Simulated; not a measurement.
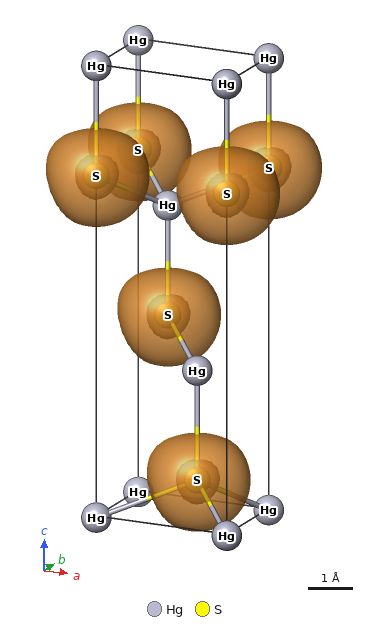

Figure 1: HgS. Isosurface of the ELF at 0.65 (orange), seen slightly off an axis. Only the valence region is drawn (cores and ρ < 0.01 e/Å³ removed). Sticks mark near contacts.

Space group R3m; started from the zincblende prototype, which need not be the ambient phase; changed on purpose from its base cell (epitaxial 111 strain -1.8%); computed pressure about 3 GPa in this cell.

Computed with an electronic-structure code, DFT, PBE, plane waves, PAW.

Core electrons are frozen (PAW), and the valence fields are smoothed inside the atomic spheres.

```
Hg S
1.0
     0.00000   -2.91152    2.91152
    -2.91152    2.91152    0.00000
    -6.03526   -6.03526   -6.03526
Hg S
3 3
Direct
  0.00000 0.00000 0.99646
  0.33333 0.66667 0.66313
  0.66667 0.33333 0.32980
  0.00000 0.00000 0.75354
  0.33333 0.66667 0.42020
  0.66667 0.33333 0.08687
```

### Describe the localisation domains.

The surface consists of three regions wrapped around S (the valence shell of each), counted in one cell of 6 atoms. Any copies at cell faces, edges or corners count once.

Values along the shortest contacts:
Hg–S (2.54 Å): the ELF peaks at about 0.85 in the valence shell of S, 0.8 Å from its nucleus, and drops to about 0.20 between the two atoms.

Timing: the PBE single point behind this (2 atoms in its input) needed 1.5 s of wall time on 4 threads (processor not recorded). Launch command: `dft run input.yaml --threads 4 --pin off --max-ram 3686MiB --backend cpu --events-out ev --progress --plain --runs-dir out`. The program was a development build.
